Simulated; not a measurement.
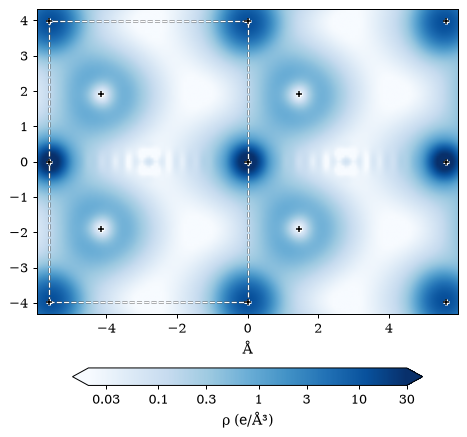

The valence electron density on a plane through atoms (crosses mark nuclei in the plane).

Method: DFT PBE, scalar-relativistic, plane waves, PAW.

Candidates:
A. BaTe, a = 4.81 Å, b = 4.81 Å, c = 4.41 Å, α = 90.00°, β = 90.00°, γ = 120.00°. Space group P-6m2; a structure generated by program, which may or may not match a known phase.
B. InGa3P4, a = 5.62 Å, b = 5.62 Å, c = 5.62 Å, α = 90.00°, β = 90.00°, γ = 90.00°. Space group P-43m; a structure generated by program, which may or may not match a known phase.
C. MnF2, a = 3.24 Å, b = 3.24 Å, c = 3.95 Å, α = 90.00°, β = 90.00°, γ = 90.00°. Space group P4/mmm; a structure generated by program, which may or may not match a known phase; spin-polarised.

> Which candidate gave the map?

Candidate B: InGa3P4 on the (11̄0) plane of the conventional cell, which holds In, Ga and P. Ga–P (2.40 Å): ρ at the midpoint is about 0.51 e/Å³. In–P (2.53 Å): ρ is about 0.47 e/Å³ halfway.

Wall time of the runs: PBE cell relaxation (2 runs, 2 to 3 atoms), 24 to 51 s each on one thread; PBE single point (8 atoms), 52 s on 4 threads. They ran on various AMD EPYC, Arm Neoverse and Intel Xeon processors. Each time covers all that its run computed. The hosts were shared with other jobs. The program was a development build.
